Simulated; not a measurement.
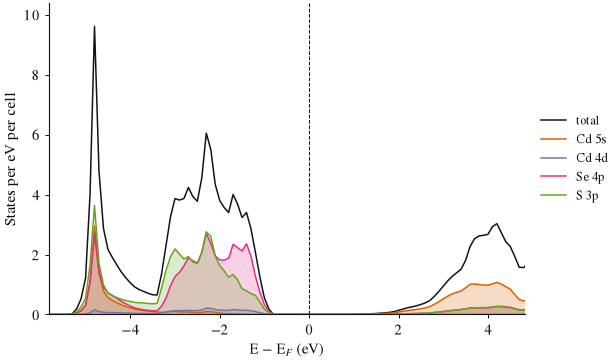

Density of states. Energies are counted from the Fermi level. The partial curves are projected on Löwdin-orthogonalised atomic shells; they sum to less than the total at higher energies, where shells without a projector contribute.

Calculation on Cd2SeS, space group P-4m2 (No. 115), 4 atoms in the cell.

Method: DFT HSE06, scalar-relativistic, plane waves, PAW, no spin polarisation, 6×6×4 k mesh, 420 eV cutoff, Gaussian smearing of 0.02 eV.

Question: Is there a gap at the Fermi level, and how wide?

Answer: There is a gap; over the k points computed it is 1.66 eV.

Question: Where is the tallest peak in the window, and which states make it?

Answer: The tallest peak in the window is at −4.8 eV; by projected weight it is S 3p (40 %), Cd 5s (30 %) and Se 4p (30 %).

The structure is an invented one, so it need not be a known or stable phase.

The HSE06 single point behind this (4 atoms in its input) needed 16 min (wall time) on one thread of Intel Xeon 6975P-C (Granite Rapids), with a peak memory of 2.1 GiB. The host was shared, and the program was a development build.
